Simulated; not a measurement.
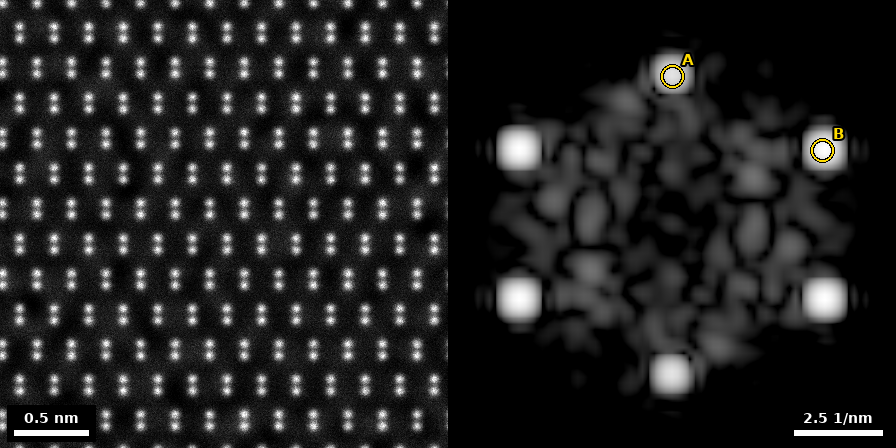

Dark-field STEM-like image of Rh (P6_3/mmc, No. 194) along [101]. The image is simulated as a sum over atoms of Z^1.7, blurred by a 0.50 Å probe (no channelling). The probe carries 25 % of its weight in a tail 2.5 times as wide. Shot noise and the speckle of an amorphous layer were added. Model: coordinates from a relaxation with DFT PBE, scalar-relativistic, plane waves, PAW; the starting structure was generated, so it need not be a known form of this composition.

The right panel is the modulus of the image's Fourier transform on a logarithmic scale.

a = 2.725 Å, b = 2.725 Å, c = 4.385 Å, α = 90.00°, β = 90.00°, γ = 120.00°

Index the marked spots and give their plane spacings (the zone axis points at the viewer; indices equivalent by symmetry, or all signs reversed, are as good).

A: (0 -1 0), d = 2.36 Å; B: (-1 0 1), d = 2.08 Å. A and B enclose 64°, and every spot obeys the zone law hu + kv + lw = 0 for [101].

Run time: a run of the PBE cell relaxation behind this (2 atoms in its input) needed 35 s of wall time on one thread of Arm Neoverse V2. The host was shared with other jobs. The program was a development build.
